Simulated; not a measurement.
Consider TiSi.

```xyz
8
Lattice="5.7908 0.0000 0.0000 0.0000 0.0000 -5.7908 0.0000 5.7908 0.0000" Properties=species:S:1:pos:R:3 pbc="T T T"
Ti    2.8954    0.0000   -2.8954
Ti    0.0000    2.8954   -2.8954
Ti    0.0000    0.0000    0.0000
Ti    2.8954    2.8954    0.0000
Si    1.4477    1.4477   -4.3431
Si    4.3431    4.3431   -4.3431
Si    4.3431    1.4477   -1.4477
Si    1.4477    4.3431   -1.4477
```

Space group F-43m; computed without spin polarisation.

Computed with DFT, PBE, PAW with the program's default frozen-core files, scalar-relativistic.

What can the converged valence pseudo-density and electron localisation function tell about the bonding?

Ti–Si (2.51 Å): the density is about 0.41 e/Å³ at the midpoint; the ELF peaks at about 0.85 in the valence shell of Si, 0.9 Å from its nucleus, and is about 0.65 at the midpoint.

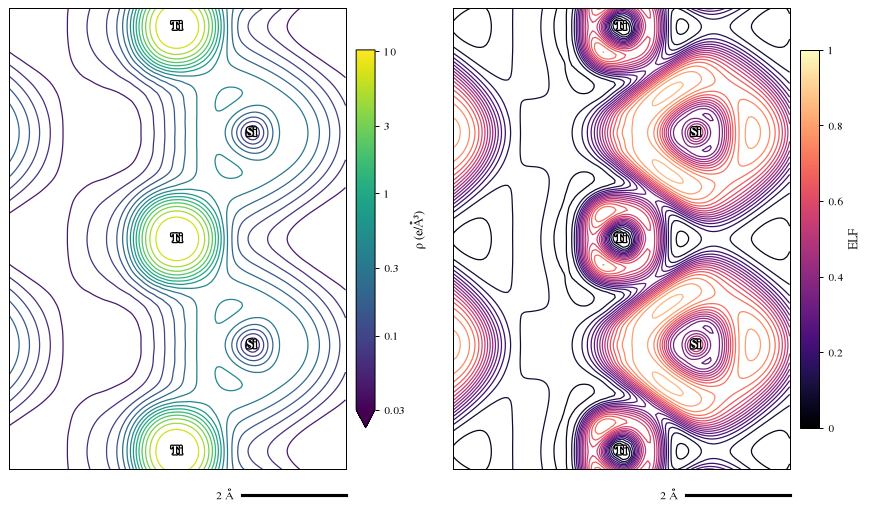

Computed valence pseudo-density and electron localisation function on the (110) plane of the conventional cell, in this order. 

In a PAW calculation such maps are meaningful between the atoms, not at the nuclei.

The run behind this (2 atoms in its input) took 34 s of wall time on one thread of Arm Neoverse V1, with a peak memory of 0.38 GiB. The command was `dft run input.yaml --threads 1 --pin off --max-ram 2048MiB --backend cpu --events-out ev --progress --plain --runs-dir out`. The host was shared, so the time is rough. The program was a development build.
